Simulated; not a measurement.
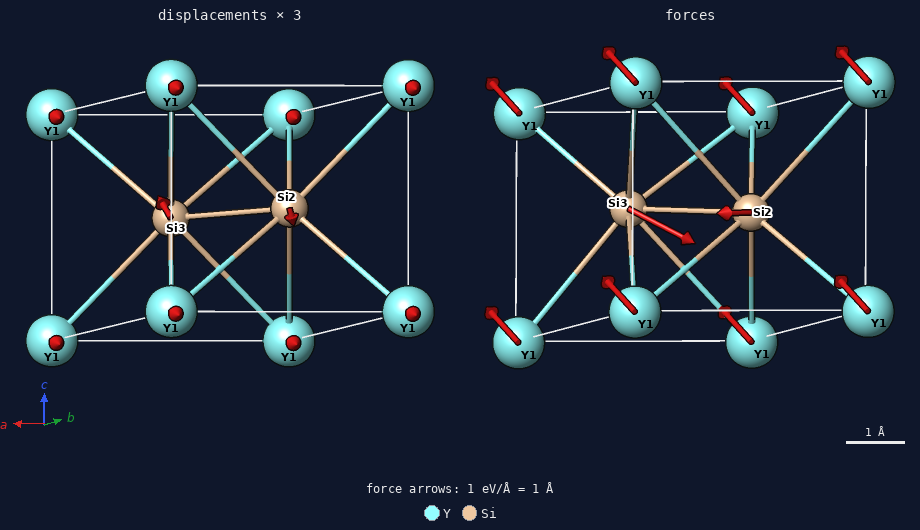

Left: solid YSi₂ (built on the AlB2 type), with red arrows for the displacements applied to it (without the part that the change of the cell carries along). Right: the displaced structure with the computed forces. Besides, the cell is strained by +1.6 % along [1 2 2], +1.0 % roughly along [2 3 −2], −1.8 % roughly along [3 −1 1] (volume +0.8 %). The picture is a ball-and-stick view of the cell of the calculation, seen from a free direction.

Computed with DFT PBE, scalar-relativistic, plane waves, PAW. Set-up: plane-wave cutoff 420 eV; k-point mesh 10 × 10 × 8; occupations gaussian; smearing width 0.05 eV; no spin polarisation.

How do the forces relate to the distortion?

Atoms are displaced by up to 0.20 Å (root mean square over those that move 0.17 Å) relative to the cell: Si3 0.20 Å roughly along [0 −1 1], Y1 0.19 Å roughly along [1 3 −1]. No relaxation follows. It costs 75.3 meV per atom. The pressure goes from 0.0 to 1.4 GPa. The principal stresses (compression positive) are 3.7 GPa along [0 2 −3], 1.8 GPa roughly along [3 2 1], −1.2 GPa along [1 −1 −1]. The largest force is 1.4 eV/Å, on Si3, along [−3 2 −2]. The forces mostly point back along the displacements (cosine −0.80). It is metallic before and after. Near-neighbour distances before and after: Si–Y 3.087 → 2.750 to 3.459 Å, Si–Si 2.371 → 2.310 to 2.461 Å. The space group (tolerance 0.01 Å) goes from P6/mmm (No. 191) to P1 (No. 1).

Wall times with 3 atoms in the input: PBE single point, 16 s; PBE cell relaxation, 17 s. They ran on 2 threads of Arm Neoverse V1. Launch command: `dft run input.yaml --threads 2 --pin off --max-ram 2662MiB --backend cpu --events-out ev --progress --plain --runs-dir out`. The times give a sense of scale, and aren't a controlled comparison. The hosts were shared, and the program was a development build.
